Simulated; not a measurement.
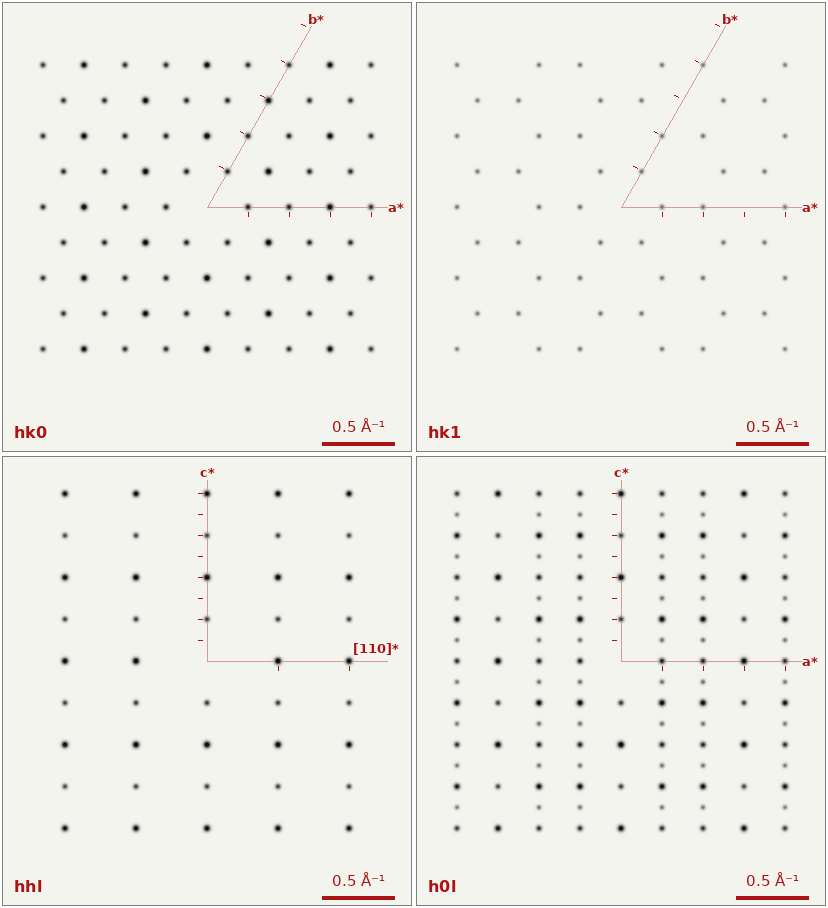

Simulated precession-type sections (neutrons; kinematic intensities, B = 0.5 Å²). The ticks mark integer indices of the conventional cell.

The compound is NdS. Structure: the input geometry of an electronic-structure calculation (not necessarily at equilibrium); the starting structure was generated, so it need not be a known form of this composition.

**Read the reciprocal cell and give the direct cell.**

a* = 0.287, b* = 0.287, c* = 0.146 Å⁻¹, γ* = 60°; the cell is hexagonal with a = 4.02 Å, c = 6.83 Å (hexagonal axes).

**List the systematic absences.**

Reflections are present only under these conditions. hkl: no condition; hk0: no condition; h0l: no condition; hhl: l = 2n; 00l: l = 2n. The lattice is primitive (P). Further gaps, such as 0 3 1, 3 0 1, 3 0 3, come from atoms on special positions, not from the group's general conditions.

**Which space groups fit?**

The intensities have Laue symmetry 6/mmm (the hk0 layer shows 6mm, hk1 shows 6mm). With these conditions the candidates are P6_3mc (No. 186), P-62c (No. 190), P6_3/mmc (No. 194). Diffraction geometry alone does not choose among them; the structure has P6_3/mmc.

Timing: the calculation behind this (4 atoms in its input, 3 SCF iterations) took 22 s (wall time) on 4 threads (processor not recorded). The program was a development build.
